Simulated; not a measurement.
A series of calculations on Mo₂₀HC

**1. Relaxation**

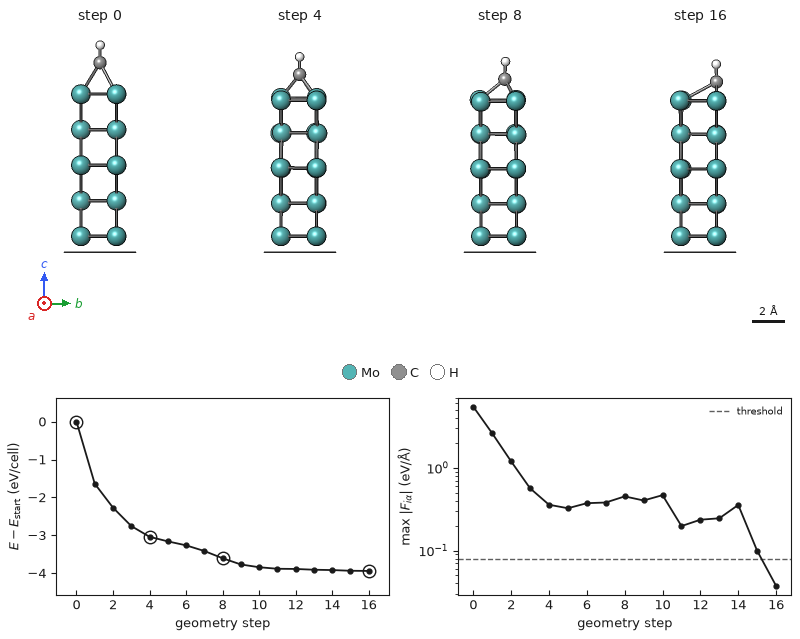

Frames of a constrained relaxation of a slab of composition Mo$_{20}$HC, marked on the history of the run. Style: ball-and-stick. Shown: the cell of the calculation, outlined in the plane, without the vacuum (origin shifted), along the a axis.

It is CH on Mo(110), set down by a guess. The run prepares the start of a later molecular dynamics calculation, from a guessed geometry. 4 atoms are held fixed.

Level of theory: DFT LDA, scalar-relativistic, plane waves, PAW. Set-up: plane-wave cutoff 420 eV; k-point mesh 2 × 2 × 1; occupations fermi dirac; smearing width 0.1 eV; no spin polarisation; atoms relaxed in a fixed cell; force threshold 0.08 eV/Å; at most 25 steps.

Q: Describe the path.

A: Over 16 geometry steps the energy falls by 3.942 eV per cell of the calculation. Largest force component: 5.5 eV/Å at the start, 0.037 eV/Å at the end. The atom that moves furthest is the C atom (1.77 Å at 47° to the normal (−c side)). Largest moves by element: C 1.77 Å, H 1.74 Å, Mo 0.44 Å. The lattice vectors keep their values. Some distances before and after: C–Mo 3.895 → 2.464 Å, C–Mo 3.259 → 2.046 Å, C–Mo 2.355 → 2.050 Å, Mo–Mo 3.150 → 2.973 Å. New bonds form: C–Mo (3.26 → 2.05 Å). Bond angles that change, for instance: Mo–C–H 142.9° → 117.8°, Mo–C–H 147.7° → 126.1°, Mo–Mo–Mo 180.0° → 174.5°. From step 0 to 4: C and H atoms move most (0.74 Å), energy −3.040 eV per cell of the calculation. From step 4 to 8: C and H atoms move most (0.71 Å), energy −0.567 eV per cell of the calculation. From step 8 to 16: the C atom moves most (0.77 Å), energy −0.335 eV per cell of the calculation.

```
step  E − E(0), meV/atom  largest force component, eV/Å
   0                0.00                         5.4685
   1              -74.48                         2.6069
   2             -103.24                         1.1943
   3             -125.30                         0.5653
   4             -138.17                         0.3577
   5             -143.69                         0.3244
   6             -148.45                         0.3735
   7             -155.25                         0.3806
   8             -163.94                         0.4512
   9             -171.40                         0.4026
  10             -174.72                         0.4670
  11             -176.56                         0.1976
  12             -176.80                         0.2358
  13             -177.73                         0.2454
  14             -178.12                         0.3557
  15             -178.96                         0.0992
  16             -179.18                         0.0374
```

Limits of the set-up: the k-point mesh is coarse for a cell with partly filled bands; the program's low-accuracy preset was used; the periodic images lie only 5.5 Å apart, so the values are limited by the cell's size.

**2. Dynamics**

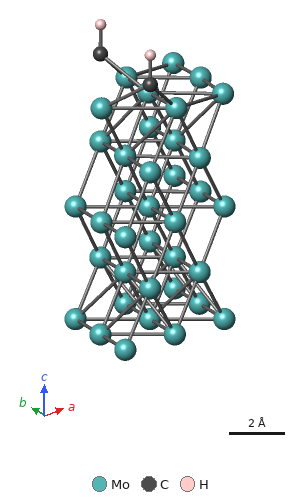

Starting frame of a dynamics run of CH on Mo(110) (22 atoms in the cell). Style: ball-and-stick. Shown: the simulation cell, with the vacuum cut short, slightly off an axis. Bonds to atoms that aren't drawn are left out.

Method: DFT LDA, scalar-relativistic, plane waves, PAW.

Input file:
```yaml
accuracy: low
crystal:
  lattice:
    - [6.3, 0.0, 0.0]
    - [3.15, 4.454773, 0.0]
    - [0.0, 0.0, 20.909545]
  atoms:
    - { symbol: Mo, position: [0.0, 0.0, 0.047825] }
    - { symbol: Mo, position: [0.5, 0.0, 0.047825] }
    - { symbol: Mo, position: [0.0, 0.5, 0.047825] }
    - { symbol: Mo, position: [0.5, 0.5, 0.047825] }
    - { symbol: Mo, position: [-0.24992938, 0.49947073, 0.14566017] }
    - { symbol: Mo, position: [0.24962041, 0.50025101, 0.1456627] }
    - { symbol: Mo, position: [-0.24957847, 0.99991851, 0.14596975] }
    - { symbol: Mo, position: [0.25031419, 0.99988439, 0.14440799] }
    - { symbol: Mo, position: [0.00054212, -0.00044613, 0.25009358] }
    - { symbol: Mo, position: [0.50233179, -0.00062608, 0.24998862] }
    - { symbol: Mo, position: [0.00399904, 0.48920389, 0.24956568] }
    - { symbol: Mo, position: [0.49361872, 0.50986159, 0.24964876] }
    - { symbol: Mo, position: [-0.25148768, 0.50013083, 0.35517075] }
    - { symbol: Mo, position: [0.24926385, 0.49894515, 0.35520525] }
    - { symbol: Mo, position: [-0.24858017, 0.99935351, 0.35132407] }
    - { symbol: Mo, position: [0.25148073, 0.99960226, 0.3529776] }
    - { symbol: Mo, position: [-0.01291448, 0.00061882, 0.45335957] }
    - { symbol: Mo, position: [0.51528315, 0.00040731, 0.45371947] }
    - { symbol: Mo, position: [0.004805, 0.48585139, 0.4547408] }
    - { symbol: Mo, position: [0.4905167, 0.51435973, 0.45464904] }
    - { symbol: C, position: [0.25110129, 0.99898051, 0.51065838] }
    - { symbol: H, position: [0.25070546, 0.99602318, 0.56355542] }
basis:
  ecutwfc: 420.0
kpoints:
  mp_grid: { grid: [2, 2, 1] }
hamiltonian:
  xc: lda
scf:
  occupations: { method: fermi_dirac, width: 0.1 }
  lower_state_search: "off"
md:
  timestep: 0.5
  n_steps: 300
  ensemble: nvt_nose_hoover
  temperature: 1200.0
  initial_velocities: maxwell_boltzmann
  seed: 818279
  nose_hoover: { tau: 50.0, chain_length: 3 }
  constraints: [{ sites: [0, 1, 2, 3] }]
```

Run as
```bash
dft run input.yaml --threads 2 --pin off --max-ram 5120MiB --backend cpu --events-out ev --progress --plain --runs-dir out
```

> Predict how the run goes.

The mean temperature in the second half is 950 K (standard deviation 93 K). The potential energy is still drifting at the end, so the run hasn't reached equilibrium. The potential energy in the second half lies on average 94.7 meV per atom above the first frame. Root-mean-square distances from the starting positions over the second half, with the common drift of all atoms taken out: H 0.55 Å, C 0.44 Å, Mo 0.22 Å. The run lasts only 150 fs, too short to tell vibration from diffusion.

Along the run (each row but the first and the last is the mean over the interval that it begins):

```
time (fs)  potential energy (meV/atom)  T (K)
      0.0                          0.0   1200
     25.0                         83.0    517
     50.0                         89.2    627
     75.0                         77.6    917
    100.0                         88.1   1003
    125.0                        117.9    931
    150.0                        125.9    968
```

The paths of the atoms:

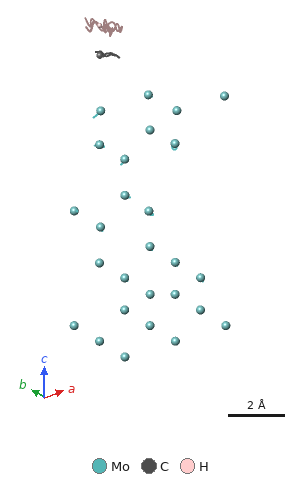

Limits of the set-up: the k-point mesh is coarse for a cell with partly filled bands; the program's low-accuracy preset was used; the periodic images lie only 5.5 Å apart, so the values are limited by the cell's size.

Cost: 12 min on 2 threads of AMD EPYC 9R45 96-Core Processor (Zen 5), on a shared host, peak memory 1.7 GiB.

**3. Dynamics**

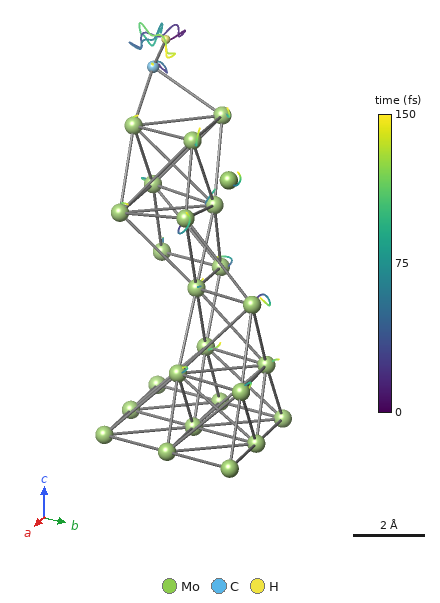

A Born-Oppenheimer molecular dynamics run of CH on Mo(110) (22 atoms in the cell), 150 fs long. It starts from the last geometry of an earlier run, with fresh velocities. Lines trace each atom's path, coloured by time; spheres stand at the starting positions. Fixed atoms have no trace. Seen slightly off an axis in the simulation cell, with the vacuum cut short.

All numbers below come from DFT LDA, scalar-relativistic, plane waves, PAW. Run with plane-wave cutoff 420 eV; k-point mesh 2 × 2 × 1; Fermi-Dirac smearing 0.1 eV; low-accuracy preset; 4 atoms held fixed; constant energy (NVE); velocities drawn for 2400 K; time step 0.5 fs.

**What do the traces tell about the motion?**

Root-mean-square distances from the starting positions over the second half, with the common drift of all atoms taken out: H 1.08 Å, Mo 0.36 Å, C 0.20 Å. The run lasts only 150 fs, too short to tell vibration from diffusion.

Limits of the set-up: the k-point mesh is coarse for a cell with partly filled bands; the program's low-accuracy preset was used; the periodic images lie only 5.5 Å apart, so the values are limited by the cell's size.
